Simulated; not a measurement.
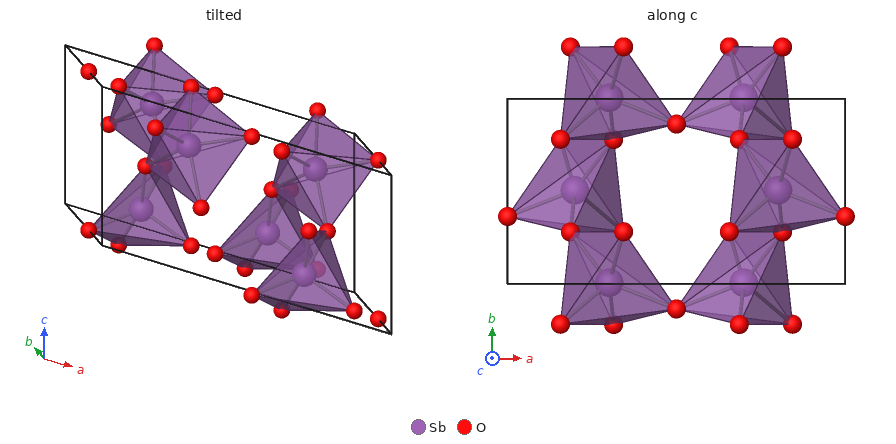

Shown here is a polyhedral view of the crystal, taken slightly off an axis and along the c axis. The wireframe shows the conventional unit cell. Some atoms of the next cells are drawn as well.

Sb$_{2}$O$_{5}$, space group C2 (No. 5), a = 9.530 Å, b = 4.894 Å, c = 4.945 Å, α = 90.00°, β = 110.32°, γ = 90.00°. The structure comes from a structure type filled with these elements by a generator (whether the compound takes this form wasn't checked). Earlier steps of the study may have refined or changed the cell and positions. It was the input of a calculation with the program.

This one geometry was computed with an electronic-structure code (DFT, plane waves, PAW) at three levels of theory: PBE, PBE with spin-orbit coupling and PBEsol.

Which level gives the highest pressure at this volume, and what does that say about its equilibrium volume?

Answer. Highest: PBE (0.0 GPa) and PBE with spin-orbit coupling (0.0 GPa), which points to the largest equilibrium volume. Lowest, with the smallest volume: PBEsol (-3.9 GPa). Levels within 0.5 GPa of each other can't be told apart.

How does the band gap change with the level of theory?

Answer. PBEsol: a gap of 1.05 eV, indirect; PBE: a gap of 1.10 eV, indirect; PBE with spin-orbit coupling: a gap of 1.10 eV, indirect.

Collect the results in a table.

Answer.
| level | cutoff (eV) | k-mesh of the run's cell | gap (eV) | pressure (GPa) |
| --- | --- | --- | --- | --- |
| PBE | 420 | 6×6×6 | 1.10 | 0.0 |
| PBE with spin-orbit coupling | 420 | 6×6×6 | 1.10 | 0.0 |
| PBEsol | 420 | 6×6×6 | 1.05 | -3.9 |

Gaps are taken on the k-mesh or band path of each run.

Wall time of the runs with 7 atoms in the input: PBE single point, 4.3 min; PBEsol single point, 4.4 min; PBE single point with spin-orbit coupling, 6.8 min. They ran on one thread of Arm Neoverse V1. Launch command: `dft run input.yaml --threads 1 --pin off --max-ram 2560MiB --backend cpu --events-out ev --progress --plain --runs-dir out`. The times give a sense of scale, and aren't a controlled comparison. The hosts were shared, and the program was a development build.
